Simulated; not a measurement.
System: Te (space group P6/mmm).

Method: plane-wave DFT, scalar-relativistic PAW made under PBE with cores redone for the functional, no dispersion; the given relaxed cell is scaled uniformly, energy at zero smearing counts from the unscaled cell, pressure at the given Fermi-Dirac smearing is positive in compression. All runs: no spin polarisation.

| setting | value |
| --- | --- |
| wave cutoff | 420 eV |
| smearing width | 0.1 eV |
| k mesh | 8×8×11 |

V(given) differs: RPBE 29.85 Å³/atom, PBEsol 27.48 Å³/atom.

Describe the result: the energy change per atom against V/V(given), with one curve for each functional. The cases: RPBE; PBEsol.

The fitted equilibrium volumes, smallest first, are PBEsol 27.40, RPBE 29.65 Å³/atom. The fitted bulk moduli, smallest first, are RPBE 47.8, PBEsol 63.5 GPa.

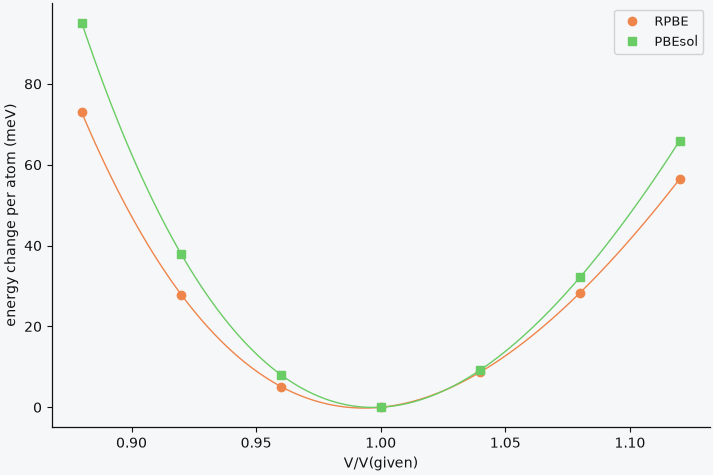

Cost: 14 timed runs behind this (inputs of 3 atoms) took 2.7 to 6.1 s of wall time each (median 3.7 s), on 2 threads of Intel Xeon Platinum 8488C (Sapphire Rapids), where recorded. Some hosts were shared, and the program was a development build.
